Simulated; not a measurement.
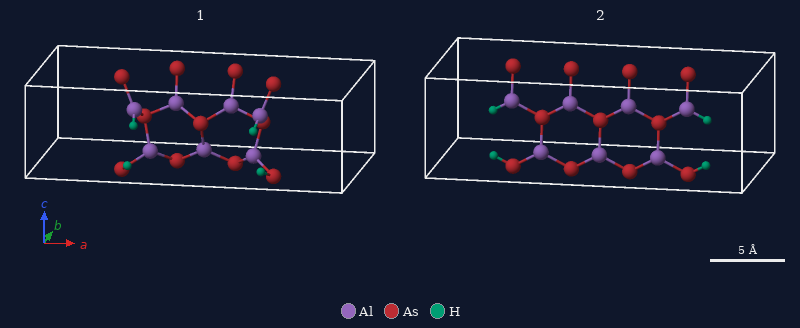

Two geometries of a wire of composition Al₇As₇H₄, drawn at one scale. One is the start of a relaxation, the other its converged end. Style: ball-and-stick. Shown: the cell of the calculation, with the vacuum cut short (origin shifted), slightly off an axis.

The calculation used DFT PBE, scalar-relativistic, plane waves, PAW. Settings: plane-wave cutoff 420 eV; k-point mesh 1 × 1 × 5; occupations gaussian; smearing width 0.05 eV; no spin polarisation; cell relaxed at fixed a, b, alpha, beta, gamma; force threshold 0.02 eV/Å; at most 45 steps.

**Which one is relaxed?**

Structure 1 is the relaxed one. Case: armchair ribbon, 7 formula units a period, edges capped with H. The largest moves relative to the centre of the atoms, 4.08 Å, are those of H atoms. Largest moves by element: H 4.08 Å, As 2.01 Å, Al 1.88 Å. Along the periodic axis the drawn cell goes c 7.029 → 6.489 Å (−7.7 %). Some distances before and after: Al–As 2.384 → 2.447 Å, Al–As 2.384 → 2.427 Å, As–H 1.520 → 1.535 Å. Bond angles that change, for instance: Al–As–Al 116.7° → 86.8°, Al–As–H 116.7° → 93.4°, Al–As–Al 116.7° → 98.3°. After 35 accepted moves (39 points after the start) the energy has fallen by 1.459 eV per cell of the calculation. Largest force component: 0.34 eV/Å at the start, 0.013 eV/Å at the end. The line search rejected the trial steps at points 5, 22, 34 of the run, counted from 0. The SCF was repeated once at an unchanged geometry on a basis and grid sized afresh for the cell, which shifted the energy by 5.2 meV per cell of the calculation at most.

Run time: the PBE cell relaxation behind this (18 atoms in its input) took 11 min on 4 threads of Arm Neoverse V1, with a peak memory of 2.2 GiB. The command was `dft run input.yaml --threads 4 --pin off --max-ram 11264MiB --backend cpu --events-out ev --progress --plain --runs-dir out`. The host was shared, so the time is rough. The program was a development build.
